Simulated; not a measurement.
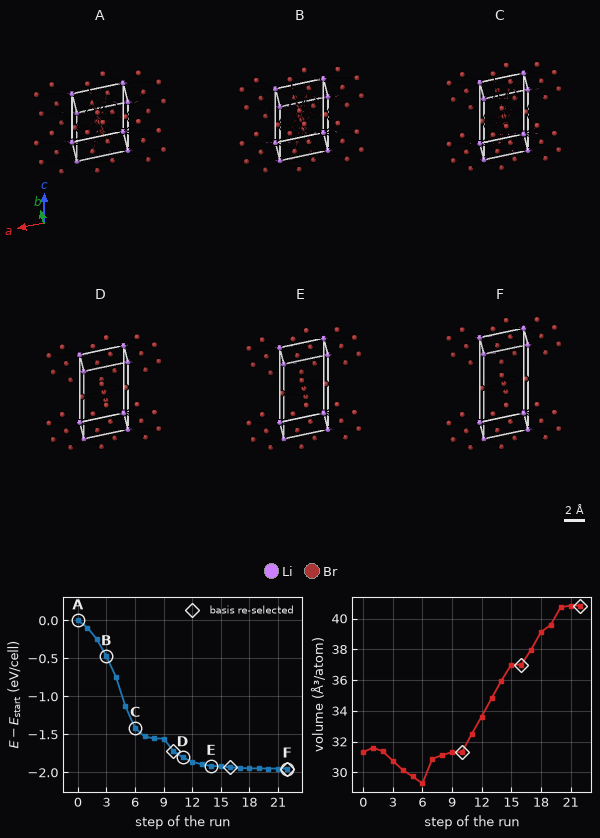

Frames of a relaxation of a crystal of LiBr₅ (a generated structure, set up in P6/mmm), marked on the history of the run. A ball-and-stick model of the cell of the calculation, seen from a free direction.

The calculation used DFT PBE, scalar-relativistic, plane waves, PAW. Set-up: plane-wave cutoff 420 eV; k-point mesh 6 × 6 × 8; occupations gaussian; smearing width 0.1 eV; no spin polarisation; cell and atoms relaxed; force threshold 0.01 eV/Å; at most 80 steps.

**What happens along the run?**

No atom moves by more than 0.005 Å relative to the cell. Cell: a = b 6.412 → 5.537 Å (−13.7 %), c 5.277 → 9.229 Å (+74.9 %). Volume +30.4 %. Some distances before and after: Br–Br 3.223 → 4.884 Å, Br–Li 3.702 → 3.197 Å, Br–Br 3.702 → 3.197 Å, Br–Br 3.206 → 2.768 Å. The space group stays P6/mmm (No. 191). After 19 accepted moves (22 points after the start) the energy has fallen by 1.949 eV per cell of the calculation. All forces vanish by symmetry, so only the cell relaxes. The pressure goes from 0.41 to 0.00 GPa. At 3 points the geometry stayed and the basis and grid were re-selected for the new cell (energy shift of 0.159 eV per cell of the calculation at most each time). Energy changes below include the shifts from bases selected anew. From step 0 to 3: volume −1.8 %, energy −0.471 eV per cell of the calculation. From step 3 to 6: volume −4.8 %, energy −0.942 eV per cell of the calculation. From step 6 to 11: volume +11.0 %, energy −0.388 eV per cell of the calculation. From step 11 to 14: volume +10.7 %, energy −0.113 eV per cell of the calculation. From step 14 to 22: volume +13.5 %, energy −35.3 meV per cell of the calculation.

The PBE cell relaxation behind this (6 atoms in its input) took 3.5 min of wall time on one thread of Arm Neoverse V2, with a peak memory of 0.52 GiB. The command was `dft run input.yaml --threads 1 --pin off --max-ram 2048MiB --backend cpu --events-out ev --progress --plain --runs-dir out`. The host was shared with other jobs. The program was a development build.
